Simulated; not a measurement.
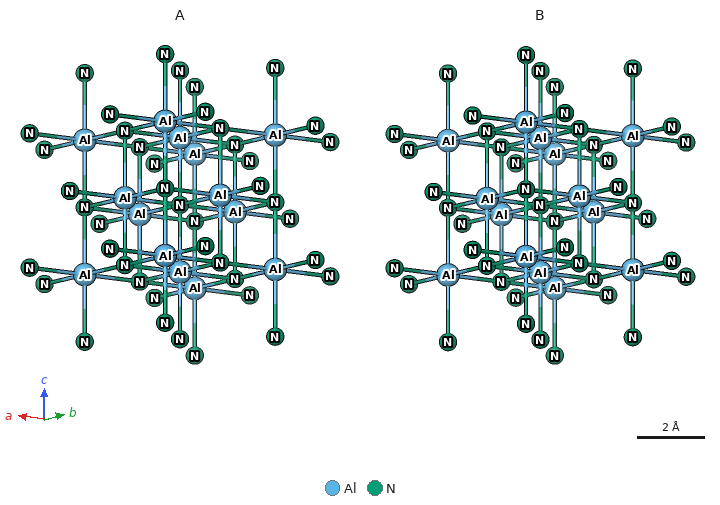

Two geometries of a crystal of AlN (a generated structure, set up in Fm-3m): one is the relaxed structure, the other was perturbed away from it. The picture is a ball-and-stick view of the conventional cell (4 times the calculation's cell), seen from a free direction. Lengths and directions refer to the drawn axes.

All numbers below come from DFT, PBE, PAW with the program's default frozen-core files, scalar-relativistic. Set-up: plane-wave cutoff 420 eV; k-point mesh 14 × 14 × 14; occupations fermi dirac; smearing width 0.03 eV; no spin polarisation.

> Which one is perturbed?

Structure B is the perturbed one. The cell is strained by 0.0 % along c and −3.0 % across it (volume −5.9 %), the atoms keeping their fractional coordinates. No relaxation follows. Among the bonded contacts that change: Al–N 2.035 → 1.974 to 2.035 Å. The space group (tolerance 0.01 Å) goes from Fm-3m (No. 225) to I4/mmm (No. 139). It costs 31.1 meV per atom. Pressure: 0.0 GPa before, 17.8 GPa after. The principal stresses (compression positive) are 10.7 GPa along c and 21.4 GPa across it. All forces vanish by symmetry.

Time and hardware: of two timed runs behind this (inputs of 2 atoms), the shorter took 3.5 s of wall time and the longer 9.8 s, on one thread (processor not recorded). Launch command: `dft run input.yaml --threads 1 --pin off --max-ram 2048MiB --backend cpu --events-out ev --progress --plain --runs-dir out`. The program was a development build.
